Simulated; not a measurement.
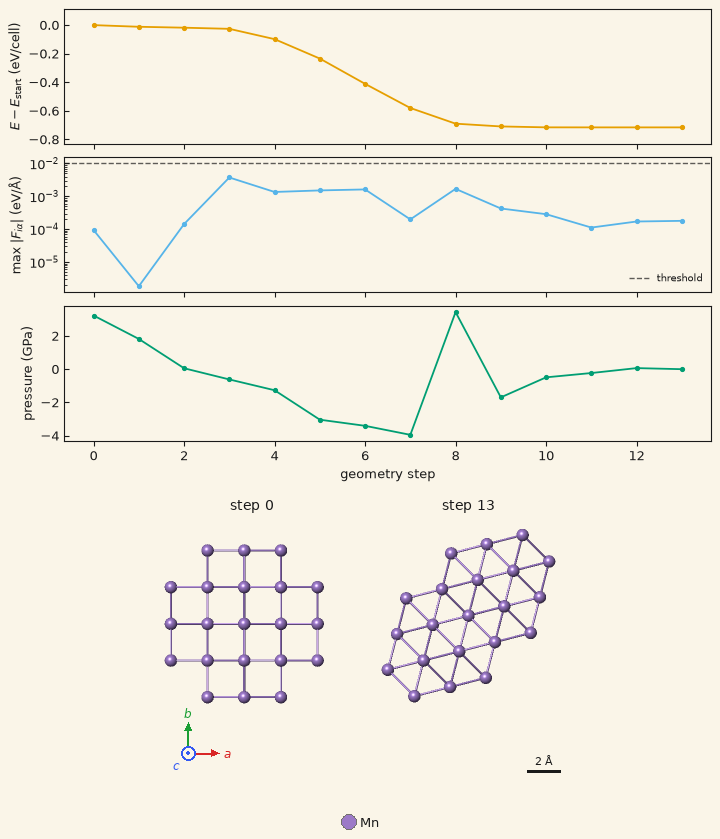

First and last geometry of a relaxation of crystalline Mn (a generated structure, set up in I4_1/amd), with the history of the run. A ball-and-stick model of the conventional cell (2 times the calculation's cell), seen along the c axis. Lengths and directions refer to the drawn axes.

Phase: beta-Sn type.

Theory: DFT, PBE, plane waves (420 eV) with PAW, scalar-relativistic.

Input file:
```yaml
crystal:
  lattice:
    - [-2.2438589898, 2.2438589898, 1.2251470084]
    - [2.2438589898, -2.2438589898, 1.2251470084]
    - [2.2438589898, 2.2438589898, -1.2251470084]
  atoms:
    - { symbol: Mn, position: [0.0, 0.0, 0.0], spin: 3.0 }
    - { symbol: Mn, position: [0.75, 0.25, 0.5], spin: -3.0 }
hamiltonian:
  xc: pbe
  pseudopotentials:
    kind: paw
    paw:
      Mn: "pseudopotentials/Mn.paw"
basis:
  ecutwfc: 420
  fft_grid_basis: typed
kpoints:
  mp_grid: { grid: [14, 14, 10], shift: [0, 0, 0] }
magnetization:
  spin_polarized: true
scf:
  occupations: { method: fermi_dirac, width: 0.05 }
relax:
  max_steps: 60
  f_tol: 0.01
  cell: {}
output:
  write_density: true
  write_potential: true
  elf: true
  volumetric_format: npy
```

Launched with:
```bash
dft run input.yaml --threads 1 --pin off --max-ram 3584MiB --backend cpu --events-out ev --progress --plain --runs-dir out
```

### Read the history and describe the run.

The run was cut off at its time limit before the relaxation converged, so the last structure is only a point on the way. The atoms keep their places relative to the cell (all moves are under 0.005 Å). The drawn cell changes as follows: a = b 4.488 → 4.511 Å (+0.5 %), c 2.450 → 2.443 Å (−0.3 %), γ 90.0° → 61.1°; the volume changes by −11.8 %. Some distances before and after: Mn1–Mn1 3.402 → 2.597 Å, Mn1–Mn2 2.326 → 2.336 Å, Mn1–Mn1 (another image) 2.450 → 2.443 Å. New near contacts form: Mn1–Mn1 (3.40 → 2.60 Å), Mn2–Mn2 (3.40 → 2.60 Å). Bond angles that change, for instance: Mn2–Mn1–Mn2 94.0° → 121.3°, Mn2–Mn1–Mn2 94.0° → 67.5°. The space group (tolerance 0.01 Å) goes from I4_1/amd (No. 141) to Fddd (No. 70). Over 13 geometry steps the energy falls by 0.715 eV per cell of the calculation. The pressure goes from 3.23 to 0.00 GPa. Cost: 30 min on 1 thread of Intel(R) Xeon(R) Platinum 8259CL CPU @ 2.50GHz (Skylake/Cascade Lake), on a shared host, peak memory 0.98 GiB.

```
step  E − E(0), meV/atom  largest force component, eV/Å  pressure, GPa  volume, Å³/atom
   0                0.00                         0.0001           3.23           12.337
   1               -5.79                         0.0000           1.82           12.485
   2               -9.01                         0.0001           0.06           12.679
   3              -13.02                         0.0038          -0.62           12.736
   4              -49.07                         0.0014          -1.26           12.640
   5             -117.03                         0.0015          -3.04           12.465
   6             -205.40                         0.0016          -3.40           12.046
   7             -289.83                         0.0002          -3.95           11.511
   8             -344.66                         0.0017           3.43           10.836
   9             -354.36                         0.0004          -1.69           10.924
  10             -357.53                         0.0003          -0.49           10.915
  11             -357.64                         0.0001          -0.23           10.889
  12             -357.66                         0.0002           0.07           10.874
  13             -357.66                         0.0002           0.00           10.877
```
